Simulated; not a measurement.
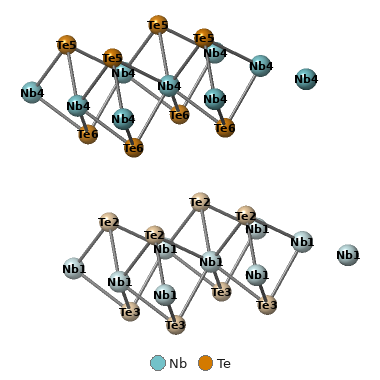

The system is a bilayer of two NbTe₂ sheets of the 1H type (6 atoms in the cell); the picture shows the structure at the first grid point; the lower layer is drawn fainter. 
- The upper layer of a bilayer is slid over the lower one; relaxed at each slide: the heights of all atoms; the origin of the map has Te6 above Te2.
- Places are given modulo a cell vector. The map is drawn in real space over the plane of the slide.
- The scan uses a 6 × 6 grid; 7 points were computed and 29 follow by symmetry.
- Energies: meV/Å², counted from the lowest grid point.
- Method: DFT PBE+D3(BJ), scalar-relativistic, plane waves, PAW. Settings: cutoff 420 eV, k-mesh 9×9×1, gaussian smearing 0.1 eV, no spin polarisation.

Its coordinates:

```yaml
crystal:
  lattice:
    - [3.63003, 0.00000, 0.00000]
    - [-1.81501, 3.14369, 0.00000]
    - [0.00000, 0.00000, 24.92852]
  atoms:
    - { symbol: Nb, position: [0.00000, 0.00000, 0.25598] }
    - { symbol: Te, position: [0.33333, 0.66667, 0.32930] }
    - { symbol: Te, position: [0.33333, 0.66667, 0.18052] }
    - { symbol: Nb, position: [0.00000, 0.00000, 0.54848] }
    - { symbol: Te, position: [0.33333, 0.66667, 0.62394] }
    - { symbol: Te, position: [0.33333, 0.66667, 0.47515] }
```

Range: slide of the upper layer along the first cell vector from 0.000 to 0.833; slide of the upper layer along the second cell vector from 0.000 to 0.833.

Predict the map.

The lowest grid point is at (2/6, 4/6) of the cell vectors; the map holds 2 wells of about this depth. The highest grid point, (0/6, 0/6) of the cell vectors, lies 15.2 meV/Å² above the lowest. On the interpolated surface the easiest way out of the lowest well to a well of about the same depth near (4/6, 2/6) of the cell vectors passes a barrier of about 2.6 meV/Å². Facing atoms of the upper layer at the lowest point: Te above a hollow, the Nb behind them above Te; at the highest: Te above Te, the Nb behind them above Nb. The relaxed distance between the facing planes is 3.04 Å at the lowest and 3.64 Å at the highest point.

```tsv
second ↓, first →	0/6	1/6	2/6	3/6	4/6	5/6
5/6	13.3	9.4	2.9	2.9	9.4	13.3
4/6	7.5	2.9	0.0	2.9	7.5	9.4
3/6	2.6	2.9	2.9	2.6	2.9	2.9
2/6	7.5	9.4	7.5	2.9	0.0	2.9
1/6	13.3	13.3	9.4	2.9	2.9	9.4
0/6	15.2	13.3	7.5	2.6	7.5	13.3
```

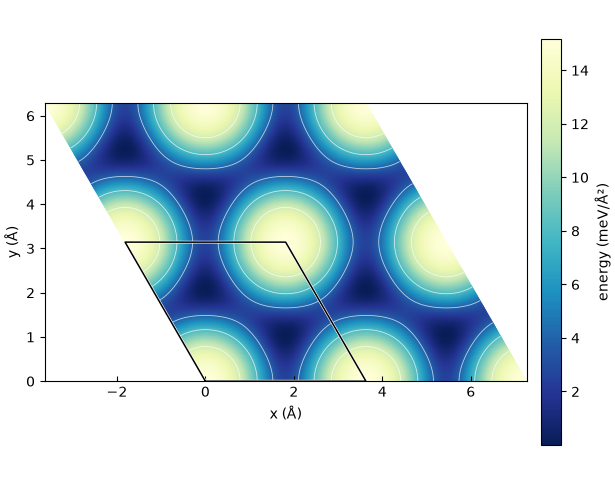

Drawn: a smooth colour map with a few white contour lines, the outline of one cell of the 2 × 2 shown. Between grid points the surface is interpolated.

The whole map (7 points run) took 14 min on 1 thread of Intel(R) Xeon(R) 6975P-C (Granite Rapids), with other jobs on the host.
